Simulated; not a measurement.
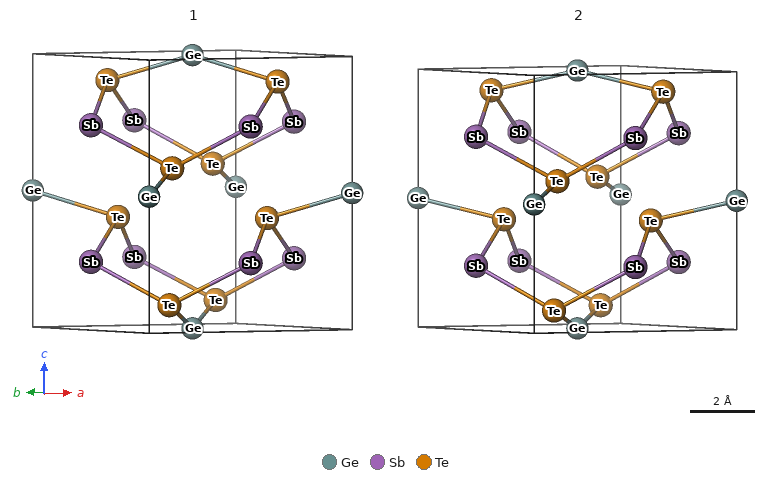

Two geometries of a crystal of GeSb₂Te₄ (built on the ZnIn2Se4-121 type type), drawn at one scale. One is the start of a relaxation, the other its converged end. The picture is a ball-and-stick view of the conventional cell (2 times the calculation's cell), seen from a free direction. Lengths and directions refer to the drawn axes.

Level of theory: DFT, r2SCAN+rVV10, plane waves, PAW. Settings: plane-wave cutoff 500 eV; k-point mesh 4 × 4 × 4; occupations fermi dirac; smearing width 0.03 eV; no spin polarisation; cell and atoms relaxed; force threshold 0.01 eV/Å; at most 120 steps.

### Which of the two is the end point?

Structure 1 is the relaxed one. Over 5 accepted moves (6 points after the start) the energy falls by 98.1 meV per cell of the calculation. Largest force component: 0.16 eV/Å at the start, 0.0023 eV/Å at the end. The pressure goes from 1.09 to 0.01 GPa. The SCF was repeated once at an unchanged geometry on a basis and grid sized afresh for the cell, which shifted the energy by 2.1 meV per cell of the calculation at most. The largest moves relative to the cell, 0.13 Å, are those of Te atoms. Sb and Ge stay in place. Cell: a = b 7.356 → 7.373 Å (+0.2 %), c 8.129 → 8.613 Å (+6.0 %). Volume +6.5 %. Near-neighbour distances that change, for instance: Ge–Te 2.877 → 2.896 Å, Sb–Te 2.955 → 2.937 Å. Among the angles between lasting bonds that change: Te–Ge–Te 154.1° → 147.4°. The space group stays I-42m (No. 121).

Timing: the r2SCAN+rVV10 relaxation behind this (7 atoms in its input) took 1.7 min of wall time on 4 threads of Arm Neoverse V1, with a peak memory of 1.5 GiB. Launch command: `dft run input.yaml --threads 4 --pin off --max-ram 4608MiB --backend cpu --events-out ev --progress --plain --runs-dir out`. The host was shared, so the time is rough. The program was a development build.
